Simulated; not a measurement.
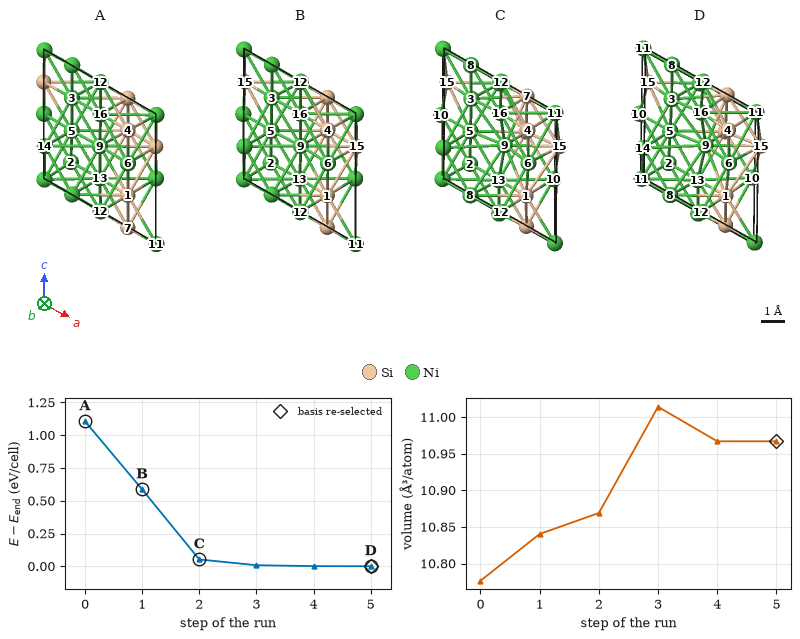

Frames of a relaxation of crystalline SiNi3 (a generated structure, set up in P1) (coarse preliminary run), marked on the history of the run. A ball-and-stick model of the cell of the calculation (origin shifted), seen along the b axis.

Case: Ni and Si exchanged on 2 pairs of sites drawn at random in a supercell of the crystal.

The calculation used DFT PBE, scalar-relativistic, plane waves, PAW. Settings: plane-wave cutoff 420 eV; k-point mesh 3 × 3 × 3; occupations gaussian; smearing width 0.1 eV; no spin polarisation; cell and atoms relaxed; force threshold 0.04 eV/Å; at most 50 steps.

Q: What happens along the run?

A: Over 4 accepted moves (5 points after the start) the energy falls by 1.106 eV per cell of the calculation. Largest force component: 1.9 eV/Å at the start, 0.024 eV/Å at the end. Pressure: 2.92 GPa at the start and 0.08 GPa at the end. The SCF was repeated once at an unchanged geometry on a basis and grid sized afresh for the cell, which shifted the energy by 1.1 meV per cell of the calculation at most. Ni9 moves most relative to the cell: 0.29 Å roughly along [3 3 2]. Largest moves by element: Ni 0.29 Å, Si 0.28 Å. Cell: a 6.073 → 6.130 Å (+0.9 %), b 6.073 → 6.141 Å (+1.1 %), c 6.073 → 6.151 Å (+1.3 %), α 109.5° → 110.8°, β 109.5° → 107.7°, γ 109.5° → 111.1°. Volume +1.8 %. Among the contacts that change: Si4–Si15 2.462 → 2.988 Å, Ni9–Ni14 2.438 → 2.763 Å, Si4–Si7 2.482 → 2.803 Å, Si7–Si15 2.470 → 2.720 Å. The space group stays P1 (No. 1). The run took 97 s on 4 threads of Arm Neoverse V1, on a shared host, peak memory 0.93 GiB. Energy changes below include the shifts from bases selected anew. From step 0 to 1: Si15 moves most (0.07 Å), volume +0.6 %, energy −0.520 eV per cell of the calculation. From step 1 to 2: Ni9 moves most (0.20 Å), volume +0.3 %, energy −0.534 eV per cell of the calculation. From step 2 to 5: Ni10 moves most (0.09 Å), volume +0.9 %, energy −52.2 meV per cell of the calculation.

Limits of the set-up: an element that often carries a moment was run without spin polarisation.
